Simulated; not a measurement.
**Geometry relaxation, with input and output: SrWO4 (part 2 of 2)**

Continued. System: SrWO4 (P2/m, 6 atoms in the cell). Method: DFT, r2SCAN+rVV10, plane waves, PAW, no spin polarisation; cutoff 500 eV, 6×8×4 k-mesh, Fermi–Dirac smearing of 0.03 eV. The structure was built on a prototype by a generator; it need not be a known phase. The geometry comes from this level: PBEsol.

Geometry of the input (Å; fractional positions):
```
4.9800  0.0000  -0.6322
0.0000  3.1112  0.0000
-0.7099  0.0000  6.1619
Sr 0.0000  0.5000  0.5000
W  0.0000  0.0000  0.0000
O  0.2024  0.0000  0.2929
O  0.2051  0.5000  0.9192
O  0.7949  0.5000  0.0808
O  0.7976  0.0000  0.7071
```

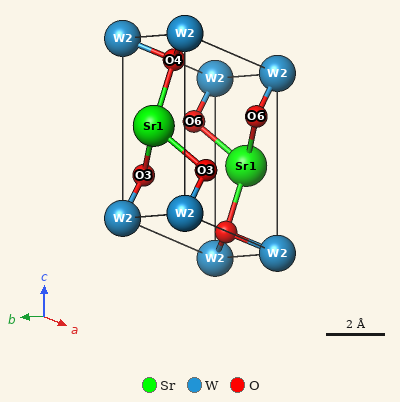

*The geometry at step 3 of the log (ball-and-stick view of the cell of the calculation, seen at an oblique angle; atoms are numbered from 1 in the order of the input).*

## What the program printed, continued
```
SCF iter   1: F=—  HF=-16225.227126 eV  |F-HF|=—  |Δ(HF+E_count)|=         —  Δρ=2.29e-3  dr2=2.28e-3  dr2_τ=6.17e-2  ethr=4.66e-6  ⟨swp⟩=2.0  Hψ=14019  notcnv=0
automatic band count: iteration 1 solves 28 bands in place of 30: the levels show a gap, and the empty bands left out lie too high to hold charge; the band table lists the bands solved (type scf.n_extra_bands for more)
preconditioner: auto → Resta (q_TF=auto, 2.484 Å⁻¹)  ε∞=5.3  [insulator: Δε(μ)=2.120 eV  Ē_g=11.997 eV  σ=0.030 eV  W_gap=1.00  n_scr=18 (ndim 8)  ℏωp=24.9 eV  f_vac=0.098  D(μ)=0.00/eV (n_scr^D=0)  ε∞_Penn≈5.3]
SCF iter   2: F=—  HF=-16225.223497 eV  |F-HF|=—  |Δ(HF+E_count)|=   3.63e-3  Δρ=1.24e-3  dr2=6.79e-4  dr2_τ=1.13e-4  ethr=4.66e-6  ⟨swp⟩=2.0  Hψ=3662  notcnv=0
SCF iter   3: F=—  HF=-16225.223528 eV  |F-HF|=—  |Δ(HF+E_count)|=   3.12e-5  Δρ=6.16e-4  dr2=1.84e-4  dr2_τ=2.23e-5  ethr=1.41e-6  ⟨swp⟩=2.4  Hψ=2627  notcnv=0
SCF iter   4: F=—  HF=-16225.223564 eV  |F-HF|=—  |Δ(HF+E_count)|=   3.67e-5  Δρ=1.42e-4  dr2=1.02e-5  dr2_τ=2.28e-6  ethr=3.83e-7  ⟨swp⟩=2.2  Hψ=3359  notcnv=0
SCF iter   5: F=—  HF=-16225.223569 eV  |F-HF|=—  |Δ(HF+E_count)|=   4.12e-6  Δρ=7.07e-5  dr2=3.73e-6  dr2_τ=4.14e-7  ethr=2.12e-8  ⟨swp⟩=2.0  Hψ=3196  notcnv=0
SCF iter   6: F=-16225.223569 eV  HF=-16225.223569 eV  |F-HF|=1.26e-8  |Δ(HF+E_count)|=   8.97e-7  Δρ=2.34e-5  dr2=4.71e-7  dr2_τ=8.38e-8  ethr=1.25e-9  ⟨swp⟩=4.0  Hψ=8551  notcnv=0
SCF 5 converged in 6 iterations: F = -16225.223569 eV  dr2 = 4.71e-7
relax step   5: F+E_penalty+E_count = -16225.22356946 eV  Δ(F+E_penalty+E_count) = -3.205e-3 eV  max|allowed force component| = 9.143e-2 eV/Å  Δτ_max = 0.0204 Å  P = -0.004 GPa  Ω = 84.248 Å³  energy of the carried Pulay correction = +4.622e-3 eV  (6 SCF iters, dr2 threshold 6.00e-7 eV, accepted)
Crystal: 6 atoms, lattice volume = 84.685 Å³
rVV10 density: all electrons in the spheres
iter 1 solved again at ethr=1.44e-6 eV; its pass at ethr=3.10e-3 eV (dr2=6.89e-4 eV) is discarded
SCF iter   1: F=—  HF=-16225.221617 eV  |F-HF|=—  |Δ(HF+E_count)|=         —  Δρ=9.97e-4  dr2=7.81e-4  dr2_τ=1.58e-2  ethr=1.44e-6  ⟨swp⟩=2.0  Hψ=12094  notcnv=0
automatic band count: iteration 1 solves 28 bands in place of 30: the levels show a gap, and the empty bands left out lie too high to hold charge; the band table lists the bands solved (type scf.n_extra_bands for more)
preconditioner: auto → Resta (q_TF=auto, 2.482 Å⁻¹)  ε∞=5.3  [insulator: Δε(μ)=2.134 eV  Ē_g=11.993 eV  σ=0.030 eV  W_gap=1.00  n_scr=22 (ndim 8)  ℏωp=24.9 eV  f_vac=0.102  D(μ)=0.00/eV (n_scr^D=0)  ε∞_Penn≈5.3]
SCF iter   2: F=—  HF=-16225.224682 eV  |F-HF|=—  |Δ(HF+E_count)|=   3.06e-3  Δρ=5.80e-4  dr2=2.79e-4  dr2_τ=2.03e-5  ethr=1.44e-6  ⟨swp⟩=2.0  Hψ=3570  notcnv=0
SCF iter   3: F=—  HF=-16225.224649 eV  |F-HF|=—  |Δ(HF+E_count)|=   3.31e-5  Δρ=3.45e-4  dr2=1.00e-4  dr2_τ=1.66e-5  ethr=5.82e-7  ⟨swp⟩=2.0  Hψ=3170  notcnv=0
SCF iter   4: F=—  HF=-16225.224638 eV  |F-HF|=—  |Δ(HF+E_count)|=   1.05e-5  Δρ=1.11e-4  dr2=7.68e-6  dr2_τ=1.17e-6  ethr=2.09e-7  ⟨swp⟩=2.0  Hψ=2798  notcnv=0
SCF iter   5: F=—  HF=-16225.224641 eV  |F-HF|=—  |Δ(HF+E_count)|=   2.51e-6  Δρ=3.74e-5  dr2=1.83e-6  dr2_τ=1.44e-7  ethr=1.60e-8  ⟨swp⟩=2.0  Hψ=2772  notcnv=0
SCF iter   6: F=-16225.224641 eV  HF=-16225.224641 eV  |F-HF|=2.74e-7  |Δ(HF+E_count)|=   2.12e-7  Δρ=2.19e-5  dr2=5.58e-7  dr2_τ=4.78e-8  ethr=1.22e-9  ⟨swp⟩=5.0  Hψ=7887  notcnv=0
SCF 6 converged in 6 iterations: F = -16225.224641 eV  dr2 = 5.58e-7
relax step   6: F+E_penalty+E_count = -16225.22464060 eV  Δ(F+E_penalty+E_count) = -1.071e-3 eV  max|allowed force component| = 1.620e-2 eV/Å  Δτ_max = 0.0139 Å  P = -0.100 GPa  Ω = 84.685 Å³  energy of the carried Pulay correction = +4.405e-3 eV  (6 SCF iters, dr2 threshold 5.84e-7 eV, accepted)
Crystal: 6 atoms, lattice volume = 84.694 Å³
Basis set: ecut = 500 eV, 2145 PW (Γ), exchange–correlation on 180×108×216 points (64 copies of the dense FFT grid, shifted against one another)
rVV10 density: all electrons in the spheres
iter 1 solved again at ethr=1.40e-7 eV; its pass at ethr=3.10e-3 eV (dr2=6.73e-5 eV) is discarded
SCF iter   1: F=—  HF=-16225.224593 eV  |F-HF|=—  |Δ(HF+E_count)|=         —  Δρ=3.54e-4  dr2=4.83e-5  dr2_τ=1.40e-3  ethr=1.40e-7  ⟨swp⟩=3.0  Hψ=13116  notcnv=0
automatic band count: iteration 1 solves 28 bands in place of 30: the levels show a gap, and the empty bands left out lie too high to hold charge; the band table lists the bands solved (type scf.n_extra_bands for more)
preconditioner: auto → Resta (q_TF=auto, 2.482 Å⁻¹)  ε∞=5.3  [insulator: Δε(μ)=2.152 eV  Ē_g=12.001 eV  σ=0.030 eV  W_gap=1.00  n_scr=22 (ndim 8)  ℏωp=24.9 eV  f_vac=0.102  D(μ)=0.00/eV (n_scr^D=0)  ε∞_Penn≈5.3]
SCF iter   2: F=—  HF=-16225.224800 eV  |F-HF|=—  |Δ(HF+E_count)|=   2.07e-4  Δρ=1.95e-4  dr2=1.93e-5  dr2_τ=1.50e-6  ethr=1.01e-7  ⟨swp⟩=2.0  Hψ=3566  notcnv=0
SCF iter   3: F=—  HF=-16225.224800 eV  |F-HF|=—  |Δ(HF+E_count)|=   1.43e-7  Δρ=7.99e-5  dr2=5.20e-6  dr2_τ=8.99e-7  ethr=4.02e-8  ⟨swp⟩=2.1  Hψ=2820  notcnv=0
SCF iter   4: F=—  HF=-16225.224800 eV  |F-HF|=—  |Δ(HF+E_count)|=   6.40e-9  Δρ=3.69e-5  dr2=8.92e-7  dr2_τ=1.57e-7  ethr=1.08e-8  ⟨swp⟩=2.0  Hψ=3189  notcnv=0
SCF iter   5: F=—  HF=-16225.224800 eV  |F-HF|=—  |Δ(HF+E_count)|=   1.62e-7  Δρ=1.46e-5  dr2=1.49e-7  dr2_τ=8.66e-9  ethr=1.86e-9  ⟨swp⟩=2.0  Hψ=2868  notcnv=0
SCF iter   6: F=-16225.224800 eV  HF=-16225.224800 eV  |F-HF|=3.11e-8  |Δ(HF+E_count)|=   7.68e-8  Δρ=7.54e-6  dr2=4.52e-8  dr2_τ=6.22e-9  ethr=2.26e-10  ⟨swp⟩=5.0  Hψ=7771  notcnv=0
SCF 7 converged in 6 iterations: F = -16225.224800 eV  dr2 = 4.52e-8
relax step   7: F+E_penalty+E_count = -16225.22480019 eV  Δ(F+E_penalty+E_count) = -1.596e-4 eV  max|allowed force component| = 5.407e-3 eV/Å  Δτ_max = 0.0032 Å  P = -0.042 GPa  Ω = 84.694 Å³  energy of the carried Pulay correction = +4.401e-3 eV  (6 SCF iters, dr2 threshold 1.09e-7 eV, accepted)
Crystal: 6 atoms, lattice volume = 84.723 Å³
Basis set: ecut = 500 eV, 2147 PW (Γ), exchange–correlation on 180×108×216 points (64 copies of the dense FFT grid, shifted against one another)
rVV10 density: all electrons in the spheres
iter 1 solved again at ethr=4.61e-8 eV; its pass at ethr=3.10e-3 eV (dr2=2.21e-5 eV) is discarded
SCF iter   1: F=—  HF=-16225.224739 eV  |F-HF|=—  |Δ(HF+E_count)|=         —  Δρ=1.77e-4  dr2=1.94e-5  dr2_τ=3.97e-4  ethr=4.61e-8  ⟨swp⟩=3.0  Hψ=12991  notcnv=0
automatic band count: iteration 1 solves 28 bands in place of 30: the levels show a gap, and the empty bands left out lie too high to hold charge; the band table lists the bands solved (type scf.n_extra_bands for more)
preconditioner: auto → Resta (q_TF=auto, 2.482 Å⁻¹)  ε∞=5.3  [insulator: Δε(μ)=2.157 eV  Ē_g=12.002 eV  σ=0.030 eV  W_gap=1.00  n_scr=22 (ndim 8)  ℏωp=24.9 eV  f_vac=0.103  D(μ)=0.00/eV (n_scr^D=0)  ε∞_Penn≈5.3]
SCF iter   2: F=—  HF=-16225.224822 eV  |F-HF|=—  |Δ(HF+E_count)|=   8.28e-5  Δρ=1.03e-4  dr2=8.13e-6  dr2_τ=4.74e-7  ethr=4.03e-8  ⟨swp⟩=2.0  Hψ=3542  notcnv=0
SCF iter   3: F=—  HF=-16225.224821 eV  |F-HF|=—  |Δ(HF+E_count)|=   1.40e-6  Δρ=4.78e-5  dr2=1.83e-6  dr2_τ=2.99e-7  ethr=1.69e-8  ⟨swp⟩=2.0  Hψ=2736  notcnv=0
SCF iter   4: F=—  HF=-16225.224820 eV  |F-HF|=—  |Δ(HF+E_count)|=   6.93e-8  Δρ=2.08e-5  dr2=2.69e-7  dr2_τ=3.65e-8  ethr=3.81e-9  ⟨swp⟩=2.0  Hψ=3290  notcnv=0
SCF iter   5: F=—  HF=-16225.224821 eV  |F-HF|=—  |Δ(HF+E_count)|=   7.05e-8  Δρ=8.28e-6  dr2=6.30e-8  dr2_τ=4.04e-9  ethr=5.60e-10  ⟨swp⟩=2.0  Hψ=2957  notcnv=0
SCF iter   6: F=—  HF=-16225.224821 eV  |F-HF|=—  |Δ(HF+E_count)|=   1.73e-8  Δρ=4.67e-6  dr2=2.23e-8  dr2_τ=1.63e-9  ethr=4.58e-11  ⟨swp⟩=5.0  Hψ=7835  notcnv=0
SCF iter   7: F=-16225.224821 eV  HF=-16225.224821 eV  |F-HF|=8.06e-10  |Δ(HF+E_count)|=   2.30e-9  Δρ=1.65e-6  dr2=2.42e-9  dr2_τ=5.22e-10  ethr=4.58e-11  ⟨swp⟩=5.0  Hψ=7323  notcnv=0
SCF 8 converged in 7 iterations: F = -16225.224821 eV  dr2 = 2.42e-9
relax step   8: F+E_penalty+E_count = -16225.22482055 eV  Δ(F+E_penalty+E_count) = -2.035e-5 eV  max|allowed force component| = 1.521e-3 eV/Å  Δτ_max = 0.0022 Å  P = +0.017 GPa  Ω = 84.723 Å³  energy of the carried Pulay correction = +4.387e-3 eV  (7 SCF iters, dr2 threshold 2.20e-8 eV, accepted)
Basis set: ecut = 500 eV, 2147 PW (Γ), exchange–correlation on 160×108×216 points (64 copies of the dense FFT grid, shifted against one another)
rVV10 density: all electrons in the spheres
Initial wavefunctions: pseudopotential atomic-orbital guess (no wavefunctions were taken with the density)
iter 1 solved again at ethr=1.42e-6 eV; its pass at ethr=3.10e-3 eV (dr2=6.84e-4 eV) is discarded
SCF iter   1: F=—  HF=-16225.219556 eV  |F-HF|=—  |Δ(HF+E_count)|=         —  Δρ=4.45e-4  dr2=1.48e-5  dr2_τ=1.11e-4  ethr=1.42e-6  ⟨swp⟩=3.5  Hψ=17118  notcnv=0
preconditioner: auto → Resta (q_TF=auto, 2.482 Å⁻¹)  ε∞=4.6  [insulator: Δε(μ)=2.158 eV  Ē_g=13.101 eV  σ=0.030 eV  W_gap=1.00  n_scr=22 (ndim 8)  ℏωp=24.9 eV  f_vac=0.103  D(μ)=0.00/eV (n_scr^D=0)  ε∞_Penn≈4.6]
SCF iter   2: F=—  HF=-16225.219703 eV  |F-HF|=—  |Δ(HF+E_count)|=   1.47e-4  Δρ=2.29e-4  dr2=3.96e-6  dr2_τ=9.45e-6  ethr=3.09e-8  ⟨swp⟩=2.1  Hψ=3327  notcnv=0
SCF iter   3: F=—  HF=-16225.219719 eV  |F-HF|=—  |Δ(HF+E_count)|=   1.62e-5  Δρ=2.68e-5  dr2=4.67e-7  dr2_τ=9.75e-8  ethr=8.26e-9  ⟨swp⟩=2.0  Hψ=3429  notcnv=0
SCF iter   4: F=—  HF=-16225.219719 eV  |F-HF|=—  |Δ(HF+E_count)|=   6.21e-8  Δρ=6.20e-6  dr2=7.96e-9  dr2_τ=4.30e-9  ethr=9.74e-10  ⟨swp⟩=2.0  Hψ=3228  notcnv=0
SCF iter   5: F=—  HF=-16225.219719 eV  |F-HF|=—  |Δ(HF+E_count)|=   1.56e-8  Δρ=1.67e-6  dr2=1.73e-9  dr2_τ=3.21e-10  ethr=1.66e-11  ⟨swp⟩=2.0  Hψ=3647  notcnv=0
SCF iter   6: F=—  HF=-16225.219719 eV  |F-HF|=—  |Δ(HF+E_count)|=  2.73e-11  Δρ=9.92e-7  dr2=7.35e-10  dr2_τ=1.30e-10  ethr=3.60e-12  ⟨swp⟩=2.0  Hψ=3332  notcnv=0
SCF iter   7: F=-16225.219719 eV  HF=-16225.219719 eV  |F-HF|=1.27e-11  |Δ(HF+E_count)|=  1.02e-10  Δρ=2.54e-7  dr2=4.42e-11  dr2_τ=1.57e-12  ethr=1.00e-12  ⟨swp⟩=4.0  Hψ=9045  notcnv=0
SCF 9 converged in 7 iterations: F = -16225.219719 eV  dr2 = 4.42e-11
relax step   9: F+E_penalty+E_count = -16225.21971919 eV  Δ(F+E_penalty+E_count) = +5.101e-3 eV  max|allowed force component| = 1.738e-3 eV/Å  Δτ_max = 0.0000 Å  P = +0.035 GPa  Ω = 84.723 Å³  stress off target by 3.78e-2 GPa  SCF on the basis re-selected at this cell (its energy is not comparable with the rows above)  (7 SCF iters)
basis re-selected at this cell: Δ(F+E_penalty+E_count) = +5.101e-3 eV, ΔP = +0.017 GPa vs the last step (what re-selecting the basis moved, of the pressure what is left beyond the Pulay correction that the steps carried, after the strain that the cell walked since its last selection, with what the two solves' SCF thresholds leave and, on support functions, any second-order correction that the steps lacked; it is no measure of the basis error at this ecutwfc). The dense FFT grid was sized anew with the basis: this SCF ran on 40×27×54 points, the steps before it on 45×27×54, so part of this shift can come from that change (see relax.cell in the input reference). This SCF's stress stands 3.78e-2 GPa from its target on what of the cell is left free (relax.cell.stress_tol is 5.00e-2 GPa) and its largest allowed force component is 1.74e-3 eV/Å (relax.f_tol is 1.00e-2 eV/Å): within both
SCF converged after 7 iterations
Free energy (F): -16225.219719 eV
Harris-Foulkes:  -16225.219719 eV  (|F-HF|=1.27e-11)
Internal energy: -16225.219719 eV  (E = F + TS)
E sigma→0 (E₀):  -16225.219719 eV
Fermi energy:    8.412209 eV
--- Per-component energies (eV) ---
  E_band       = -408.533776
  E_kinetic    = 1399.955285
  E_local      = -3742.070168  (includes V_loc(G=0)·N_el)
  E_nonlocal   = 388.328786
  E_hartree    = 1337.120261
  E_xc         = -701.070114
  E_vxc        = -859.962548  (∫ρ·V_xc dr)
  E_paw        = -11946.379005  (= ΣΔE_a)
  E_vpaw       = -319.361671  (= ΣTr[D̂ρ^β])
  E_aug_tail   = 0.002994  (compensation charges beyond the density's cutoff)
  E_vtau       = 50.332932  (kinetic-family band-sum trace: ∫τ·v_τ [+ j·A + Jᵃ·Aᵃ] dr)
  E_ewald      = -2960.246008
  E_core_change = -0.861749  (= ΣΔE_core)
  E_smearing   = -0.000000  (= −TS)
  E_closure    = 0.000000  (closes the sum)
  Σ components = -16225.219719   (vs F -16225.219719, Δ=0.00e0)
--- Forces (eV/Å), atoms counted from 1 ---
  atom   1  Sr     0.00000000     0.00000000     0.00000000
  atom   2  W      0.00000000     0.00000000     0.00000000
  atom   3  O      0.00141979    -0.00000000     0.00142371
  atom   4  O      0.00173825    -0.00000000    -0.00142736
  atom   5  O     -0.00173825     0.00000000     0.00142736
  atom   6  O     -0.00141979     0.00000000    -0.00142371
  max |Σ_I F_I| component: 4.34e-19 eV/Å
--- Stress (GPa, compression-positive) ---
        0.028598      -0.000000       0.001526
       -0.000000       0.037816       0.000000
        0.001530       0.000000       0.037379
  P = ⅓ Tr σ = 0.0346 GPa (0.346 kbar)
--- Relaxed structure (8 steps of the walk, 8 accepted, 1 SCFs on fresh bases) ---
  F+E_penalty+E_count = -16225.21971919 eV   max|allowed force component| = 1.738e-3 eV/Å   (the final SCF, on the basis selected at the relaxed cell)
  cell:  # Å, volume = 84.7231 Å³
    - [4.448087747029843, 1.391396483860947e-18, -0.5323389205061049]
    - [1.1650548304574756e-18, 3.100731307099371, 2.3301096609149582e-18]
    - [-0.5053450947287438, 4.3489906880851564e-18, 6.203251438203904]
  atoms:
    - { symbol: Sr, position: [-6.938893903907228e-18, 0.49999999999999994, 0.5000000000000001] }
    - { symbol: W, position: [-5.804796001887866e-19, -1.0478308284304406e-35, -3.5574188874481503e-19] }
    - { symbol: O, position: [0.23798126794792468, 2.1185229388259594e-33, 0.28157217841581195] }
    - { symbol: O, position: [0.21767259005463013, 0.49999999999999994, 0.9044059769097319] }
    - { symbol: O, position: [0.7823274099453699, 0.49999999999999994, 0.09559402309026807] }
    - { symbol: O, position: [0.7620187320520755, -3.0814879110195774e-33, 0.7184278215841884] }
```

## Trajectory as extended XYZ (Å, eV, eV/Å), 9 frames, from step=1 to step=9
```
6
Lattice="4.9800 0.0000 -0.6322 0.0000 3.1112 0.0000 -0.7099 0.0000 6.1619" Properties=species:S:1:pos:R:3:forces:R:3 step=1 energy=-16225.14502 pressure_GPa=-0.14
Sr   -0.3550    1.5556    3.0809    0.0000   0.0000   0.0000
W     0.0000    0.0000    0.0000    0.0000   0.0000   0.0000
O     0.7999    0.0000    1.6766    0.0691   0.0000  -0.2783
O     0.3689    1.5556    5.5344   -0.0098   0.0000   0.0414
O     3.9012    1.5556   -0.0047    0.0098   0.0000  -0.0414
O     3.4701    0.0000    3.8531   -0.0691   0.0000   0.2783
6
Lattice="4.7907 0.0000 -0.6595 0.0000 3.1119 0.0000 -0.7106 0.0000 6.2107" Properties=species:S:1:pos:R:3:forces:R:3 step=2 energy=-16225.18291 pressure_GPa=-0.57
Sr   -0.3553    1.5559    3.1053    0.0000   0.0000   0.0000
W     0.0000    0.0000    0.0000    0.0000   0.0000   0.0000
O     0.8137    0.0000    1.6643    0.0579   0.0000   0.1247
O     0.3614    1.5559    5.5777   -0.0660   0.0000  -0.0848
O     3.7186    1.5559   -0.0265    0.0660   0.0000   0.0848
O     3.2664    0.0000    3.8868   -0.0579   0.0000  -0.1247
6
Lattice="4.5459 0.0000 -0.6585 0.0000 3.1023 0.0000 -0.6751 0.0000 6.2054" Properties=species:S:1:pos:R:3:forces:R:3 step=3 energy=-16225.20465 pressure_GPa=0.63
Sr   -0.3375    1.5512    3.1027    0.0000   0.0000   0.0000
W     0.0000    0.0000    0.0000    0.0000   0.0000   0.0000
O     0.8410    0.0000    1.6505    0.1790   0.0000   0.1413
O     0.3759    1.5512    5.5419   -0.1357   0.0000  -0.0399
O     3.4949    1.5512    0.0051    0.1357   0.0000   0.0399
O     3.0298    0.0000    3.8965   -0.1790   0.0000  -0.1413
6
Lattice="4.4496 0.0000 -0.5784 0.0000 3.1024 0.0000 -0.5627 0.0000 6.2025" Properties=species:S:1:pos:R:3:forces:R:3 step=4 energy=-16225.22036 pressure_GPa=0.36
Sr   -0.2813    1.5512    3.1012    0.0000   0.0000   0.0000
W     0.0000    0.0000    0.0000    0.0000   0.0000   0.0000
O     0.9061    0.0000    1.6264    0.0219   0.0000  -0.0446
O     0.4456    1.5512    5.4932    0.2106   0.0000   0.0106
O     3.4413    1.5512    0.1308   -0.2106   0.0000  -0.0106
O     2.9809    0.0000    3.9976   -0.0219   0.0000   0.0446
6
Lattice="4.4396 0.0000 -0.5433 0.0000 3.0938 0.0000 -0.5184 0.0000 6.1972" Properties=species:S:1:pos:R:3:forces:R:3 step=5 energy=-16225.22357 pressure_GPa=-0.00
Sr   -0.2592    1.5469    3.0986    0.0000   0.0000   0.0000
W     0.0000    0.0000    0.0000    0.0000   0.0000   0.0000
O     0.9265    0.0000    1.6169   -0.0914   0.0000  -0.0478
O     0.4983    1.5469    5.4848   -0.0315   0.0000   0.0089
O     3.4229    1.5469    0.1691    0.0315   0.0000  -0.0089
O     2.9946    0.0000    4.0370    0.0914   0.0000   0.0478
6
Lattice="4.4452 0.0000 -0.5427 0.0000 3.1005 0.0000 -0.5172 0.0000 6.2075" Properties=species:S:1:pos:R:3:forces:R:3 step=6 energy=-16225.22464 pressure_GPa=-0.10
Sr   -0.2586    1.5503    3.1038    0.0000   0.0000   0.0000
W     0.0000    0.0000    0.0000    0.0000   0.0000   0.0000
O     0.9158    0.0000    1.6203   -0.0162   0.0000   0.0162
O     0.5001    1.5503    5.4996   -0.0135   0.0000  -0.0125
O     3.4280    1.5503    0.1652    0.0135   0.0000   0.0125
O     3.0122    0.0000    4.0445    0.0162   0.0000  -0.0162
6
Lattice="4.4453 0.0000 -0.5358 0.0000 3.1011 0.0000 -0.5089 0.0000 6.2052" Properties=species:S:1:pos:R:3:forces:R:3 step=7 energy=-16225.22480 pressure_GPa=-0.04
Sr   -0.2545    1.5505    3.1026    0.0000   0.0000   0.0000
W     0.0000    0.0000    0.0000    0.0000   0.0000   0.0000
O     0.9165    0.0000    1.6199   -0.0040   0.0000   0.0054
O     0.5070    1.5505    5.4958    0.0026   0.0000   0.0000
O     3.4293    1.5505    0.1736   -0.0026   0.0000   0.0000
O     3.0198    0.0000    4.0495    0.0040   0.0000  -0.0054
6
Lattice="4.4481 0.0000 -0.5323 0.0000 3.1007 0.0000 -0.5053 0.0000 6.2033" Properties=species:S:1:pos:R:3:forces:R:3 step=8 energy=-16225.22482 pressure_GPa=0.02
Sr   -0.2527    1.5504    3.1016    0.0000   0.0000   0.0000
W     0.0000    0.0000    0.0000    0.0000   0.0000   0.0000
O     0.9163    0.0000    1.6200    0.0007   0.0000   0.0010
O     0.5112    1.5504    5.4944    0.0013   0.0000  -0.0015
O     3.4316    1.5504    0.1765   -0.0013   0.0000   0.0015
O     3.0265    0.0000    4.0509   -0.0007   0.0000  -0.0010
6
Lattice="4.4481 0.0000 -0.5323 0.0000 3.1007 0.0000 -0.5053 0.0000 6.2033" Properties=species:S:1:pos:R:3:forces:R:3 step=9 energy=-16225.21972 pressure_GPa=0.03
Sr   -0.2527    1.5504    3.1016    0.0000   0.0000   0.0000
W     0.0000    0.0000    0.0000    0.0000   0.0000   0.0000
O     0.9163    0.0000    1.6200    0.0014   0.0000   0.0014
O     0.5112    1.5504    5.4944    0.0017   0.0000  -0.0014
O     3.4316    1.5504    0.1765   -0.0017   0.0000   0.0014
O     3.0265    0.0000    4.0509   -0.0014   0.0000  -0.0014
```

## Results in brief

```csv
quantity,value
outcome,converged
space group (tolerance 0.01 Å),P2/m (10)
electrons treated,48
free energy,−16225.2197 eV
Fermi energy,8.412 eV
pressure,0.03 GPa
final volume,84.72 Å³
largest force (length of the vector) at the end,0.002 eV/Å
final cell,"a = 4.480 Å, b = 3.101 Å, c = 6.224 Å, α = 90.00°, β = 101.48°, γ = 90.00°"
hardware,"2 threads of Arm Neoverse V1, 24 GiB of memory available, shared host"
wall time,2.7 min (CPU time 5.4 min)
peak memory,0.85 GiB
```

## Notes

Spin–orbit coupling is left out, which matters for W.
